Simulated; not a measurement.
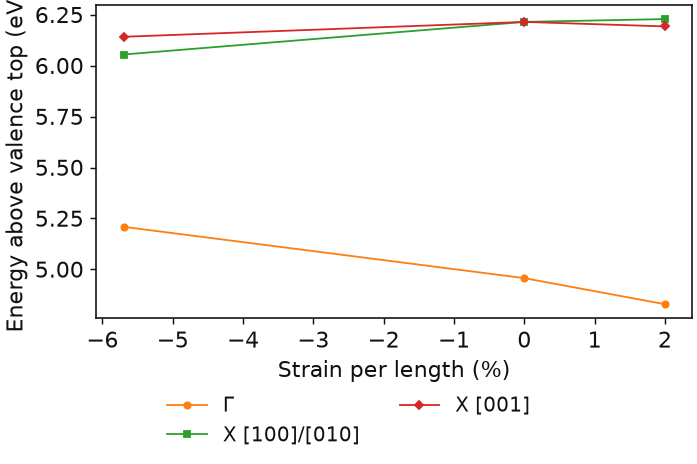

Lowest conduction level at each named k point, counted from the valence-band top at Γ.

System: rocksalt RbCl, space group Fm-3m (No. 225), 2 atoms in the primitive cell, relaxed with r2SCAN; unstrained, cubic a = 6.612 Å. The cell is strained biaxially in the xy plane; the length along z is relaxed again with r2SCAN. Points keep the names of the unstrained cell; those that the strain makes unlike carry their directions on the cubic axes x, y, z. PBE, built-in PAW set, no spin polarisation, no spin-orbit coupling, 6×6×6 k mesh, 420 eV cutoff.

How does the strain split the X points of the conduction band?

Answer. Unstrained, the X points are equivalent. At −5.7 % the lowest conduction level is 6.06 eV at X [100]/[010] and 6.14 eV at X [001] above the valence top, a splitting of 0.09 eV, or 15 meV for each 1 % of strain on average.

Which of these conduction levels is lowest, and does that change?

Answer. The lowest is the one at Γ, over the whole range, so among these points the gap stays direct.

The values:
| strain | Γ (eV) | X [100]/[010] (eV) | X [001] (eV) |
| --- | --- | --- | --- |
| −5.7 % | 5.21 | 6.05 | 6.14 |
| 0 % | 4.96 | 6.21 | 6.21 |
| +2 % | 4.83 | 6.23 | 6.19 |

The strain splits the threefold valence top at Γ, and levels count from its highest part. LDA, GGA and most meta-GGA functionals understate gaps.

Cost: 3 timed runs behind this (PBE single point; inputs of 2 atoms) needed 0.65 to 0.85 s of wall time each, on 2 to 4 threads of AMD EPYC 7R13 (Zen 3) or Arm Neoverse V1 (where recorded). Launch command of the longest: `dft run input.yaml --threads 2 --pin off --max-ram 2211MiB --backend cpu --events-out ev --progress --plain --runs-dir out`. Some hosts were shared with other jobs. The program was a development build.
